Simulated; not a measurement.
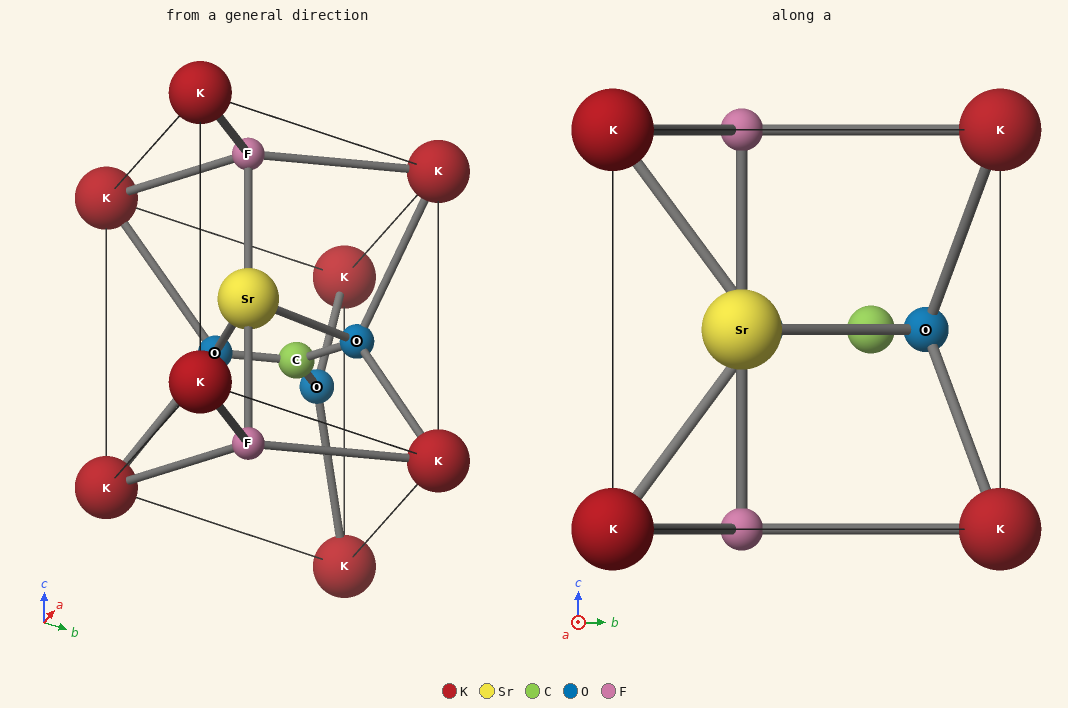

We look at a ball-and-stick model of the crystal from a general direction and along the a axis. The wireframe shows the conventional unit cell.

Cell dimensions are a = 5.260 Å, b = 5.260 Å, c = 4.696 Å, α = 90.00°, β = 90.00°, γ = 120.00°.

Pairs joined by sticks: C–O up to 1.65 Å, F–K up to 3.38 Å, F–Sr up to 2.96 Å, K–O up to 3.50 Å, O–Sr up to 3.33 Å (cut-off distances).

What is the chemical formula?

KSrCO3F. The cell holds 1 K, 1 Sr, 1 C, 3 O, 1 F, counting shared atoms by their share.

Identify the space group.

P-6m2 (No. 187), with K on 1a, Sr on 1f, C on 1d, O on 3k and F on 1e.

Describe the bonded network.

With all bonds counted the structure is a three-dimensional framework. Leaving out the bonds to K and Sr, what remains is separate CO3 groups.

Origin of the cell: a measured structure from the Crystallography Open Database. Earlier steps of the study may have refined or changed the cell and positions. It went into a calculation with the program.

Run time: the run behind this (7 atoms in its input) took 48 s on one thread of Intel Xeon Platinum 8259CL (Skylake/Cascade Lake). The host was shared, so the time is rough. The program was a development build.
